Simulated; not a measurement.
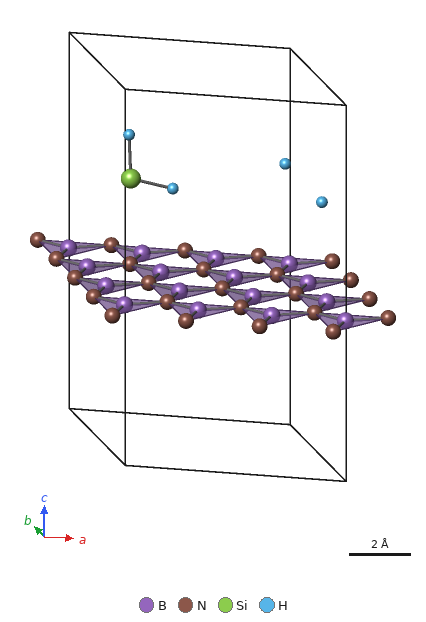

Fig. 1: The input geometry (polyhedral view of the cell of the calculation, with the vacuum cut short, seen slightly off an axis; polyhedra are completed across the faces of the cell).

**Nudged elastic band of SiB9H4N9 (part 1 of 3)**

System: SiB9H4N9 (slab, 23 atoms in the cell).
Method: DFT PBE, scalar-relativistic, plane waves, PAW, PAW set soft_1, no spin polarisation.

It belongs to a series of runs on one base structure; here: band between the two ends.

What the program printed
```
Warning: neb: disabling space-group detection — the band's intermediate images generally break the endpoint symmetry, so no spatial operation reduces the k-mesh or symmetrises the density, except that a semilocal band can use its path's symmetry ahead of convergence; time reversal is kept, so that k and −k are solved as one point where they differ and the mesh holds both, and exact exchange and, on two spinor components, a DFT+U term hold to it where the run has them: on two components no moment then forms, and a state that bears one, which a typed moment (crystal.atoms[].spin; refused beside efield: under a hybrid functional) reaches, can lie lower, under hf by electronvolts; crystal.symmetry.detect: false (a key that needs symmetry detection or time reversal refuses this as the deck is read) with time_reversal: false beside it drops time reversal too
Engine: dft, x86_64-unknown-linux-gnu
Pseudopotentials: kind: paw
Pseudopotential: B, paw, valence charge 3, recommended cutoff 420 eV (normal), [file]
Pseudopotential: N, paw, valence charge 5, recommended cutoff 420 eV (normal), [file]
Pseudopotential: Si, paw, valence charge 4, recommended cutoff 420 eV (normal), [file]
Pseudopotential: H, paw, valence charge 1, recommended cutoff 420 eV (normal), [file]
Functional definition: PBE
  parameter kappa = 0.804
  parameter beta = 0.06672455060314922
  exchange = pbe_x(kappa = kappa, mu = beta*pi^2/3)
  correlation = pbe_c(beta = beta)
NEB image 0
Crystal: 23 atoms, lattice volume = 638.357 Å³
Basis set: ecut = 420 eV, 12523 PW (Γ), exchange–correlation on 108×108×180 points (8 copies of the dense FFT grid, shifted against one another)
Bands: 63, of which v1, the nominal top of the filled ones, is band 40 counted from 1 (39 counted from 0)
Symmetry: 1 space group operations
k-points: 4
Non-local potential: B, projectors of the file, l = 0: 2, l = 1: 2, l = 2: 1
Non-local potential: N, projectors of the file, l = 0: 2, l = 1: 2, l = 2: 1
Non-local potential: Si, projectors of the file, l = 0: 2, l = 1: 2, l = 2: 1
Non-local potential: H, projectors of the file, l = 0: 2, l = 1: 1
PAW form: soft (Blöchl's): semilocal exchange-correlation on the pseudo side does not see the compensation charge
PAW one-centre angular grid: B, 110 points (default); XC on 64 Gauss nodes
PAW one-centre angular grid: N, 110 points (default); XC on 64 Gauss nodes
PAW one-centre angular grid: Si, 110 points (default); XC on 64 Gauss nodes
PAW one-centre angular grid: H, 110 points (default); XC on 64 Gauss nodes
Initial wavefunctions: pseudopotential atomic-orbital guess
Functional: x = pbe(κ = 0.804, μ = 0.2195149727645171), c = pbe(β = 0.06672455060314922)
SCF iter   1: F=—  HF=-5599.109280 eV  |F-HF|=—  |Δ(HF+E_count)|=         —  Δρ=8.83e-2  dr2=5.05e1  ethr=3.10e-3  ⟨swp⟩=7.0  Hψ=1314  notcnv=0  defer=27
preconditioner: auto → Resta (q_TF=auto, 1.930 Å⁻¹)  ε∞=1.6  [insulator: Δε(μ)=6.369 eV  Ē_g=16.348 eV  σ=0.050 eV  W_gap=1.00  n_scr=84 (ndim 8)  ℏωp=13.1 eV  f_vac=0.527  D(μ)=0.00/eV (n_scr^D=0)  ε∞_Penn≈1.6  vacuum switching on, ρ_ref=1.9e-2 e/Å³]
SCF iter   2: F=—  HF=-5582.907563 eV  |F-HF|=—  |Δ(HF+E_count)|=    1.62e1  Δρ=3.63e-2  dr2=5.27e0  ethr=3.10e-3  ⟨swp⟩=3.0  Hψ=614  notcnv=0  defer=73
SCF iter   3: F=—  HF=-5581.400586 eV  |F-HF|=—  |Δ(HF+E_count)|=    1.51e0  Δρ=1.32e-2  dr2=9.12e-1  ethr=3.10e-3  ⟨swp⟩=4.2  Hψ=496  notcnv=0  defer=64
SCF iter   4: F=—  HF=-5581.169820 eV  |F-HF|=—  |Δ(HF+E_count)|=   2.31e-1  Δρ=1.81e-3  dr2=9.95e-3  ethr=1.14e-3  ⟨swp⟩=4.8  Hψ=455  notcnv=0  defer=60
SCF iter   5: F=—  HF=-5581.173905 eV  |F-HF|=—  |Δ(HF+E_count)|=   4.08e-3  Δρ=2.42e-4  dr2=3.97e-4  ethr=1.24e-5  ⟨swp⟩=2.0  Hψ=423  notcnv=0  defer=60
SCF iter   6: F=—  HF=-5581.173874 eV  |F-HF|=—  |Δ(HF+E_count)|=   3.04e-5  Δρ=3.48e-5  dr2=1.09e-5  ethr=4.96e-7  ⟨swp⟩=2.0  Hψ=309  notcnv=0  defer=60
SCF iter   7: F=—  HF=-5581.173737 eV  |F-HF|=—  |Δ(HF+E_count)|=   1.38e-4  Δρ=1.75e-5  dr2=1.91e-6  ethr=1.36e-8  ⟨swp⟩=2.0  Hψ=367  notcnv=0  defer=60
SCF iter   8: F=—  HF=-5581.173737 eV  |F-HF|=—  |Δ(HF+E_count)|=   1.03e-7  Δρ=1.04e-5  dr2=7.19e-7  ethr=2.39e-9  ⟨swp⟩=2.0  Hψ=352  notcnv=0  defer=60
SCF iter   9: F=-5581.173737 eV  HF=-5581.173737 eV  |F-HF|=2.30e-8  |Δ(HF+E_count)|=   1.50e-7  Δρ=2.18e-6  dr2=3.19e-8  ethr=1.25e-10  ⟨swp⟩=3.0  Hψ=922  notcnv=0
SCF 1 converged in 9 iterations: F = -5581.173737 eV  dr2 = 3.19e-8
  greatest PAW one-centre occupation: 0.799 electrons in one spin orbital (limit 2), on the N atom at site 15 (counted from 0), in its partial waves of l = 0
NSCF: frozen V_eff on 4 k-points
NEB image 8
Initial density: superposition of atomic densities (neutral atoms: chi_scale 0, normalization atom)
SCF iter   1: F=—  HF=-5596.170410 eV  |F-HF|=—  |Δ(HF+E_count)|=         —  Δρ=8.68e-2  dr2=5.00e1  ethr=3.10e-3  ⟨swp⟩=8.2  Hψ=1360  notcnv=0  defer=32
preconditioner: auto → Resta (q_TF=auto, 1.930 Å⁻¹)  ε∞=1.7  [insulator: Δε(μ)=4.240 eV  Ē_g=16.301 eV  σ=0.050 eV  W_gap=1.00  n_scr=84 (ndim 8)  ℏωp=13.1 eV  f_vac=0.565  D(μ)=0.00/eV (n_scr^D=0)  ε∞_Penn≈1.7  vacuum switching on, ρ_ref=1.9e-2 e/Å³]
SCF iter   2: F=—  HF=-5580.335706 eV  |F-HF|=—  |Δ(HF+E_count)|=    1.58e1  Δρ=3.62e-2  dr2=5.24e0  ethr=3.10e-3  ⟨swp⟩=3.2  Hψ=613  notcnv=0  defer=74
SCF iter   3: F=—  HF=-5578.917577 eV  |F-HF|=—  |Δ(HF+E_count)|=    1.42e0  Δρ=1.34e-2  dr2=9.32e-1  ethr=3.10e-3  ⟨swp⟩=2.8  Hψ=467  notcnv=0  defer=72
SCF iter   4: F=—  HF=-5578.706500 eV  |F-HF|=—  |Δ(HF+E_count)|=   2.11e-1  Δρ=2.64e-3  dr2=3.66e-2  ethr=1.17e-3  ⟨swp⟩=4.5  Hψ=364  notcnv=0  defer=72
SCF iter   5: F=—  HF=-5578.703584 eV  |F-HF|=—  |Δ(HF+E_count)|=   2.92e-3  Δρ=1.15e-3  dr2=5.86e-3  ethr=4.57e-5  ⟨swp⟩=4.8  Hψ=466  notcnv=0  defer=67
SCF iter   6: F=—  HF=-5578.704091 eV  |F-HF|=—  |Δ(HF+E_count)|=   5.07e-4  Δρ=4.73e-4  dr2=1.05e-3  ethr=7.33e-6  ⟨swp⟩=2.8  Hψ=324  notcnv=0  defer=67
SCF iter   7: F=—  HF=-5578.704211 eV  |F-HF|=—  |Δ(HF+E_count)|=   1.20e-4  Δρ=1.23e-4  dr2=8.52e-5  ethr=1.32e-6  ⟨swp⟩=2.0  Hψ=345  notcnv=0  defer=67
SCF iter   8: F=—  HF=-5578.704142 eV  |F-HF|=—  |Δ(HF+E_count)|=   6.85e-5  Δρ=2.10e-5  dr2=3.21e-6  ethr=1.07e-7  ⟨swp⟩=2.0  Hψ=333  notcnv=0  defer=67
SCF iter   9: F=—  HF=-5578.704144 eV  |F-HF|=—  |Δ(HF+E_count)|=   1.39e-6  Δρ=7.29e-6  dr2=2.42e-7  ethr=4.01e-9  ⟨swp⟩=2.0  Hψ=345  notcnv=0  defer=67
SCF iter  10: F=-5578.704144 eV  HF=-5578.704144 eV  |F-HF|=9.98e-9  |Δ(HF+E_count)|=   6.06e-8  Δρ=2.16e-6  dr2=2.62e-8  ethr=1.25e-10  ⟨swp⟩=5.0  Hψ=781  notcnv=0
SCF 2 converged in 10 iterations: F = -5578.704144 eV  dr2 = 2.62e-8
  greatest PAW one-centre occupation: 0.799 electrons in one spin orbital (limit 2), on the N atom at site 7 (counted from 0), in its partial waves of l = 0
NSCF: frozen V_eff on 4 k-points
NEB end point (image 0): max|allowed force component| = 6.854e-3 eV/Å (the criterion of neb.relax_end_points is 1.000e-2)
[...]
NEB end point (image 8): max|allowed force component| = 1.426e-2 eV/Å (the criterion of neb.relax_end_points is 1.000e-2)
NEB image 1
preconditioner: auto → Resta (q_TF=auto, 1.930 Å⁻¹)  ε∞=1.7  [insulator: Δε(μ)=5.473 eV  Ē_g=16.295 eV  σ=0.050 eV  W_gap=1.00  n_scr=84 (ndim 8)  ℏωp=13.1 eV  f_vac=0.529  D(μ)=0.00/eV (n_scr^D=0)  ε∞_Penn≈1.7  vacuum switching on, ρ_ref=1.9e-2 e/Å³]
  greatest PAW one-centre occupation: 0.799 electrons in one spin orbital (limit 2), on the N atom at site 9 (counted from 0), in its partial waves of l = 0
NEB image 2
preconditioner: auto → Resta (q_TF=auto, 1.930 Å⁻¹)  ε∞=1.7  [insulator: Δε(μ)=4.681 eV  Ē_g=16.138 eV  σ=0.050 eV  W_gap=1.00  n_scr=84 (ndim 8)  ℏωp=13.1 eV  f_vac=0.530  D(μ)=0.00/eV (n_scr^D=0)  ε∞_Penn≈1.7  vacuum switching on, ρ_ref=1.9e-2 e/Å³]
  greatest PAW one-centre occupation: 0.799 electrons in one spin orbital (limit 2), on the N atom at site 17 (counted from 0), in its partial waves of l = 0
NEB image 3
preconditioner: auto → Resta (q_TF=auto, 1.930 Å⁻¹)  ε∞=1.7  [insulator: Δε(μ)=3.995 eV  Ē_g=14.850 eV  σ=0.050 eV  W_gap=1.00  n_scr=84 (ndim 8)  ℏωp=12.4 eV  f_vac=0.531  D(μ)=0.00/eV (n_scr^D=0)  ε∞_Penn≈1.7  vacuum switching on, ρ_ref=1.6e-2 e/Å³]
  greatest PAW one-centre occupation: 0.800 electrons in one spin orbital (limit 2), on the N atom at site 17 (counted from 0), in its partial waves of l = 0
NEB image 4
preconditioner: auto → Resta (q_TF=auto, 1.930 Å⁻¹)  ε∞=1.7  [insulator: Δε(μ)=3.253 eV  Ē_g=14.694 eV  σ=0.050 eV  W_gap=1.00  n_scr=84 (ndim 8)  ℏωp=12.3 eV  f_vac=0.535  D(μ)=0.00/eV (n_scr^D=0)  ε∞_Penn≈1.7  vacuum switching on, ρ_ref=1.6e-2 e/Å³]
NEB image 5
preconditioner: auto → Resta (q_TF=auto, 1.930 Å⁻¹)  ε∞=1.8  [insulator: Δε(μ)=2.513 eV  Ē_g=13.286 eV  σ=0.050 eV  W_gap=1.00  n_scr=84 (ndim 8)  ℏωp=11.6 eV  f_vac=0.540  D(μ)=0.00/eV (n_scr^D=0)  ε∞_Penn≈1.8  vacuum switching on, ρ_ref=1.3e-2 e/Å³]
NEB image 6
preconditioner: auto → Resta (q_TF=auto, 1.930 Å⁻¹)  ε∞=1.8  [insulator: Δε(μ)=1.975 eV  Ē_g=13.573 eV  σ=0.050 eV  W_gap=1.00  n_scr=84 (ndim 8)  ℏωp=11.8 eV  f_vac=0.548  D(μ)=0.00/eV (n_scr^D=0)  ε∞_Penn≈1.8  vacuum switching on, ρ_ref=1.3e-2 e/Å³]
NEB image 7
preconditioner: auto → Resta (q_TF=auto, 1.930 Å⁻¹)  ε∞=1.7  [insulator: Δε(μ)=3.073 eV  Ē_g=15.526 eV  σ=0.050 eV  W_gap=1.00  n_scr=84 (ndim 8)  ℏωp=12.9 eV  f_vac=0.557  D(μ)=0.00/eV (n_scr^D=0)  ε∞_Penn≈1.7  vacuum switching on, ρ_ref=1.7e-2 e/Å³]
NEB iter   1: max|band force component| = 3.837e0 eV/Å  barrier→ = 5.0090 eV  barrier← = 2.5394 eV  Δτ_max = 0.2000 Å  (89 SCF iters)
NEB image 1
Initial density: handed on by an earlier stage of this run
Initial wavefunctions: those handed on with the density
preconditioner: auto → Resta (q_TF=auto, 1.930 Å⁻¹)  ε∞=1.9  [insulator: Δε(μ)=4.417 eV  Ē_g=13.567 eV  σ=0.050 eV  W_gap=1.00  n_scr=84 (ndim 8)  ℏωp=13.1 eV  f_vac=0.599  D(μ)=0.00/eV (n_scr^D=0)  ε∞_Penn≈1.9  vacuum switching on, ρ_ref=1.3e-2 e/Å³]
NEB image 2
preconditioner: auto → Resta (q_TF=auto, 1.930 Å⁻¹)  ε∞=1.9  [insulator: Δε(μ)=4.405 eV  Ē_g=13.582 eV  σ=0.050 eV  W_gap=1.00  n_scr=84 (ndim 8)  ℏωp=13.1 eV  f_vac=0.600  D(μ)=0.00/eV (n_scr^D=0)  ε∞_Penn≈1.9  vacuum switching on, ρ_ref=1.3e-2 e/Å³]
NEB image 3
preconditioner: auto → Resta (q_TF=auto, 1.930 Å⁻¹)  ε∞=1.9  [insulator: Δε(μ)=4.009 eV  Ē_g=13.574 eV  σ=0.050 eV  W_gap=1.00  n_scr=84 (ndim 8)  ℏωp=13.1 eV  f_vac=0.602  D(μ)=0.00/eV (n_scr^D=0)  ε∞_Penn≈1.9  vacuum switching on, ρ_ref=1.3e-2 e/Å³]
NEB image 4
preconditioner: auto → Resta (q_TF=auto, 1.930 Å⁻¹)  ε∞=1.9  [insulator: Δε(μ)=3.419 eV  Ē_g=13.548 eV  σ=0.050 eV  W_gap=1.00  n_scr=84 (ndim 8)  ℏωp=13.1 eV  f_vac=0.604  D(μ)=0.00/eV (n_scr^D=0)  ε∞_Penn≈1.9  vacuum switching on, ρ_ref=1.3e-2 e/Å³]
NEB image 5
preconditioner: auto → Resta (q_TF=auto, 1.930 Å⁻¹)  ε∞=1.9  [insulator: Δε(μ)=3.073 eV  Ē_g=13.530 eV  σ=0.050 eV  W_gap=1.00  n_scr=84 (ndim 8)  ℏωp=13.1 eV  f_vac=0.607  D(μ)=0.00/eV (n_scr^D=0)  ε∞_Penn≈1.9  vacuum switching on, ρ_ref=1.3e-2 e/Å³]
NEB image 6
preconditioner: auto → Resta (q_TF=auto, 1.930 Å⁻¹)  ε∞=1.9  [insulator: Δε(μ)=2.476 eV  Ē_g=13.566 eV  σ=0.050 eV  W_gap=1.00  n_scr=84 (ndim 8)  ℏωp=13.1 eV  f_vac=0.610  D(μ)=0.00/eV (n_scr^D=0)  ε∞_Penn≈1.9  vacuum switching on, ρ_ref=1.3e-2 e/Å³]
  greatest PAW one-centre occupation: 0.800 electrons in one spin orbital (limit 2), on the N atom at site 13 (counted from 0), in its partial waves of l = 0
NEB image 7
preconditioner: auto → Resta (q_TF=auto, 1.930 Å⁻¹)  ε∞=1.9  [insulator: Δε(μ)=2.446 eV  Ē_g=13.671 eV  σ=0.050 eV  W_gap=1.00  n_scr=84 (ndim 8)  ℏωp=13.1 eV  f_vac=0.618  D(μ)=0.00/eV (n_scr^D=0)  ε∞_Penn≈1.9  vacuum switching on, ρ_ref=1.4e-2 e/Å³]
NEB iter   2: max|band force component| = 2.502e0 eV/Å  barrier→ = 3.4651 eV  barrier← = 0.9956 eV  Δτ_max = 0.2000 Å  (56 SCF iters)
[... from here on the SCF iterations and repeated set-up lines of each step are left out, up to the last step ...]
NEB image 1
NEB image 2
NEB image 3
NEB image 4
NEB image 5
NEB image 6
NEB image 7
NEB iter   3: max|band force component| = 2.631e0 eV/Å  barrier→ = 2.9053 eV  barrier← = 0.4358 eV  Δτ_max = 0.1022 Å  (55 SCF iters)
NEB image 1
NEB image 2
NEB image 3
NEB image 4
NEB image 5
NEB image 6
NEB image 7
NEB iter   4: max|band force component| = 2.164e0 eV/Å  barrier→ = 2.7770 eV  barrier← = 0.3074 eV  Δτ_max = 0.0507 Å  (49 SCF iters)
NEB image 1
NEB image 2
NEB image 3
NEB image 4
NEB image 5
NEB image 6
NEB image 7
NEB iter   5: max|band force component| = 1.201e0 eV/Å  barrier→ = 2.6510 eV  barrier← = 0.1814 eV  Δτ_max = 0.1013 Å  (46 SCF iters)
NEB image 1
NEB image 2
NEB image 3
NEB image 4
NEB image 5
NEB image 6
NEB image 7
NEB iter   6: max|band force component| = 7.473e-1 eV/Å  barrier→ = 2.5665 eV  barrier← = 0.0969 eV  Δτ_max = 0.2000 Å  (49 SCF iters)
NEB image 1
NEB image 2
NEB image 3
NEB image 4
NEB image 5
NEB image 6
NEB image 7
NEB iter   7: max|band force component| = 5.587e-1 eV/Å  barrier→ = 2.5170 eV  barrier← = 0.0474 eV  Δτ_max = 0.2000 Å  (50 SCF iters)
NEB image 1
NEB image 2
NEB image 3
NEB image 4
NEB image 5
NEB image 6
NEB image 7
NEB iter   8: max|band force component| = 1.428e-1 eV/Å  barrier→ = 2.5097 eV  barrier← = 0.0401 eV  CI = image 7  Δτ_max = 0.2000 Å  (48 SCF iters)
NEB image 1
NEB image 2
NEB image 3
NEB image 4
NEB image 5
NEB image 6
NEB image 7
NEB iter   9: max|band force component| = 1.448e0 eV/Å  barrier→ = 2.7317 eV  barrier← = 0.2622 eV  CI = image 7  Δτ_max = 0.1007 Å  (51 SCF iters)
NEB image 1
NEB image 2
NEB image 3
NEB image 4
NEB image 5
NEB image 6
NEB image 7
NEB iter  10: max|band force component| = 1.447e0 eV/Å  barrier→ = 2.7796 eV  barrier← = 0.3100 eV  CI = image 7  Δτ_max = 0.2000 Å  (47 SCF iters)
NEB image 1
NEB image 2
NEB image 3
NEB image 4
NEB image 5
NEB image 6
NEB image 7
NEB iter  11: max|band force component| = 1.234e0 eV/Å  barrier→ = 2.9594 eV  barrier← = 0.4898 eV  CI = image 7  Δτ_max = 0.1701 Å  (48 SCF iters)
NEB image 1
NEB image 2
NEB image 3
NEB image 4
NEB image 5
NEB image 6
NEB image 7
NEB iter  12: max|band force component| = 3.910e-1 eV/Å  barrier→ = 2.9224 eV  barrier← = 0.4528 eV  CI = image 7  Δτ_max = 0.1212 Å  (47 SCF iters)
NEB image 1
NEB image 2
NEB image 3
NEB image 4
NEB image 5
NEB image 6
NEB image 7
NEB iter  13: max|band force component| = 6.093e-1 eV/Å  barrier→ = 2.8900 eV  barrier← = 0.4204 eV  CI = image 7  Δτ_max = 0.0616 Å  (45 SCF iters)
NEB image 1
NEB image 2
NEB image 3
NEB image 4
NEB image 5
NEB image 6
NEB image 7
NEB iter  14: max|band force component| = 4.341e-1 eV/Å  barrier→ = 2.8801 eV  barrier← = 0.4105 eV  CI = image 7  Δτ_max = 0.1230 Å  (43 SCF iters)
NEB image 1
NEB image 2
NEB image 3
NEB image 4
NEB image 5
NEB image 6
NEB image 7
NEB iter  15: max|band force component| = 2.300e-1 eV/Å  barrier→ = 2.8616 eV  barrier← = 0.3920 eV  CI = image 7  Δτ_max = 0.2000 Å  (42 SCF iters)
NEB image 1
NEB image 2
NEB image 3
NEB image 4
NEB image 5
NEB image 6
NEB image 7
NEB iter  16: max|band force component| = 7.749e-2 eV/Å  barrier→ = 2.8511 eV  barrier← = 0.3815 eV  CI = image 7  Δτ_max = 0.1999 Å  (45 SCF iters)
NEB image 1
NEB image 2
NEB image 3
NEB image 4
NEB image 5
NEB image 6
NEB image 7
NEB iter  17: max|band force component| = 1.509e-1 eV/Å  barrier→ = 2.8513 eV  barrier← = 0.3817 eV  CI = image 7  Δτ_max = 0.0998 Å  (47 SCF iters)
NEB image 1
NEB image 2
preconditioner: auto → Resta (q_TF=auto, 1.930 Å⁻¹)  ε∞=1.9  [insulator: Δε(μ)=4.410 eV  Ē_g=13.531 eV  σ=0.050 eV  W_gap=1.00  n_scr=84 (ndim 8)  ℏωp=13.1 eV  f_vac=0.600  D(μ)=0.00/eV (n_scr^D=0)  ε∞_Penn≈1.9  vacuum switching on, ρ_ref=1.3e-2 e/Å³]
NEB image 3
preconditioner: auto → Resta (q_TF=auto, 1.930 Å⁻¹)  ε∞=1.9  [insulator: Δε(μ)=4.411 eV  Ē_g=13.531 eV  σ=0.050 eV  W_gap=1.00  n_scr=84 (ndim 8)  ℏωp=13.1 eV  f_vac=0.600  D(μ)=0.00/eV (n_scr^D=0)  ε∞_Penn≈1.9  vacuum switching on, ρ_ref=1.3e-2 e/Å³]
NEB image 4
preconditioner: auto → Resta (q_TF=auto, 1.930 Å⁻¹)  ε∞=1.9  [insulator: Δε(μ)=4.431 eV  Ē_g=13.549 eV  σ=0.050 eV  W_gap=1.00  n_scr=84 (ndim 8)  ℏωp=13.1 eV  f_vac=0.602  D(μ)=0.00/eV (n_scr^D=0)  ε∞_Penn≈1.9  vacuum switching on, ρ_ref=1.3e-2 e/Å³]
NEB image 5
preconditioner: auto → Resta (q_TF=auto, 1.930 Å⁻¹)  ε∞=1.9  [insulator: Δε(μ)=4.491 eV  Ē_g=13.602 eV  σ=0.050 eV  W_gap=1.00  n_scr=84 (ndim 8)  ℏωp=13.1 eV  f_vac=0.604  D(μ)=0.00/eV (n_scr^D=0)  ε∞_Penn≈1.9  vacuum switching on, ρ_ref=1.3e-2 e/Å³]
NEB image 6
preconditioner: auto → Resta (q_TF=auto, 1.930 Å⁻¹)  ε∞=1.9  [insulator: Δε(μ)=4.509 eV  Ē_g=13.700 eV  σ=0.050 eV  W_gap=1.00  n_scr=84 (ndim 8)  ℏωp=13.1 eV  f_vac=0.615  D(μ)=0.00/eV (n_scr^D=0)  ε∞_Penn≈1.9  vacuum switching on, ρ_ref=1.4e-2 e/Å³]
NEB image 7
preconditioner: auto → Resta (q_TF=auto, 1.930 Å⁻¹)  ε∞=1.9  [insulator: Δε(μ)=3.282 eV  Ē_g=13.896 eV  σ=0.050 eV  W_gap=1.00  n_scr=84 (ndim 8)  ℏωp=13.1 eV  f_vac=0.620  D(μ)=0.00/eV (n_scr^D=0)  ε∞_Penn≈1.9  vacuum switching on, ρ_ref=1.4e-2 e/Å³]
NEB iter  18: max|band force component| = 8.773e-2 eV/Å  barrier→ = 2.8459 eV  barrier← = 0.3763 eV  CI = image 7  Δτ_max = 0.0550 Å  (41 SCF iters)
```

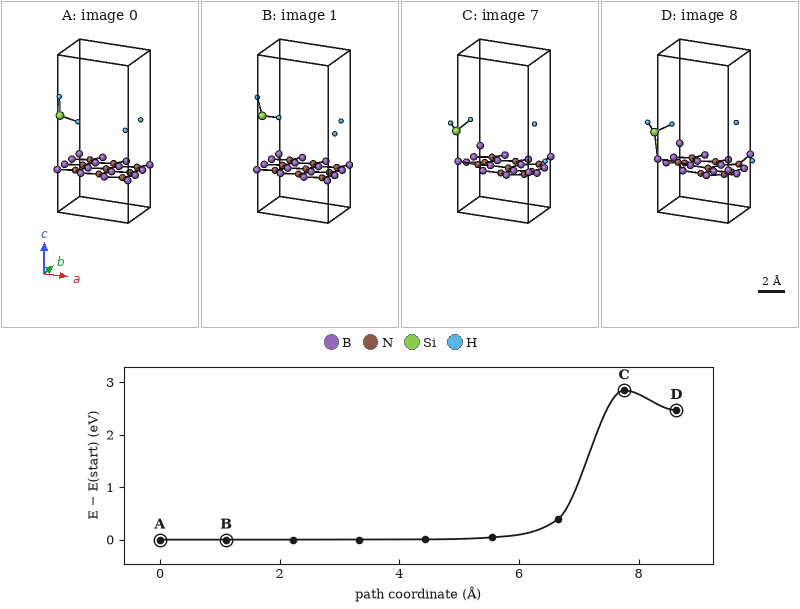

Fig. 2: Images of the last band (counted from 0; ball-and-stick, simulation cell, with the vacuum cut short, seen slightly off an axis) above the energy along the path; the line is a cubic interpolation that uses the forces. The highest image is number 7, 2.845 eV above the start and 0.376 eV above the end (the climbing image); the end lies 2.470 eV above the start. The path is 8.63 Å long, and H20 moves most (3.46 Å). The band converged in 19 iterations.

```
NEB image 1
NEB image 2
NEB image 3
preconditioner: auto → Resta (q_TF=auto, 1.930 Å⁻¹)  ε∞=1.9  [insulator: Δε(μ)=4.409 eV  Ē_g=13.530 eV  σ=0.050 eV  W_gap=1.00  n_scr=84 (ndim 8)  ℏωp=13.1 eV  f_vac=0.601  D(μ)=0.00/eV (n_scr^D=0)  ε∞_Penn≈1.9  vacuum switching on, ρ_ref=1.3e-2 e/Å³]
NEB image 4
preconditioner: auto → Resta (q_TF=auto, 1.930 Å⁻¹)  ε∞=1.9  [insulator: Δε(μ)=4.428 eV  Ē_g=13.547 eV  σ=0.050 eV  W_gap=1.00  n_scr=84 (ndim 8)  ℏωp=13.1 eV  f_vac=0.602  D(μ)=0.00/eV (n_scr^D=0)  ε∞_Penn≈1.9  vacuum switching on, ρ_ref=1.3e-2 e/Å³]
NEB image 5
preconditioner: auto → Resta (q_TF=auto, 1.930 Å⁻¹)  ε∞=1.9  [insulator: Δε(μ)=4.489 eV  Ē_g=13.601 eV  σ=0.050 eV  W_gap=1.00  n_scr=84 (ndim 8)  ℏωp=13.1 eV  f_vac=0.604  D(μ)=0.00/eV (n_scr^D=0)  ε∞_Penn≈1.9  vacuum switching on, ρ_ref=1.3e-2 e/Å³]
NEB image 6
preconditioner: auto → Resta (q_TF=auto, 1.930 Å⁻¹)  ε∞=1.9  [insulator: Δε(μ)=4.506 eV  Ē_g=13.699 eV  σ=0.050 eV  W_gap=1.00  n_scr=84 (ndim 8)  ℏωp=13.1 eV  f_vac=0.615  D(μ)=0.00/eV (n_scr^D=0)  ε∞_Penn≈1.9  vacuum switching on, ρ_ref=1.4e-2 e/Å³]
NEB image 7
preconditioner: auto → Resta (q_TF=auto, 1.930 Å⁻¹)  ε∞=1.9  [insulator: Δε(μ)=3.285 eV  Ē_g=13.893 eV  σ=0.050 eV  W_gap=1.00  n_scr=84 (ndim 8)  ℏωp=13.1 eV  f_vac=0.620  D(μ)=0.00/eV (n_scr^D=0)  ε∞_Penn≈1.9  vacuum switching on, ρ_ref=1.4e-2 e/Å³]
NEB image 1
NSCF: frozen V_eff on 4 k-points
NEB image 2
NSCF: frozen V_eff on 4 k-points
NEB image 3
NSCF: frozen V_eff on 4 k-points
NEB image 4
NSCF: frozen V_eff on 4 k-points
NEB image 5
NSCF: frozen V_eff on 4 k-points
NEB image 6
NSCF: frozen V_eff on 4 k-points
NEB image 7
NSCF: frozen V_eff on 4 k-points
the band table was solved once a step of the walk had ended and its energy, with any forces and stress, was formed, with the checks that follow a solve (1454 applications of the Hamiltonian). They found nothing against the state; the energy, forces and stress were not computed again (output.eigenvalues in the input reference)
```

Run time: the PBE path search behind this (23 atoms in its input) took 12 min (wall time) on one thread of Intel Xeon 6975P-C (Granite Rapids), with a peak memory of 1.3 GiB. Command: `dft run input.yaml --threads 1 --pin off --max-ram 3072MiB --backend cpu --events-out ev --progress --plain --runs-dir out`. The host was shared with other jobs. The program was a development build.
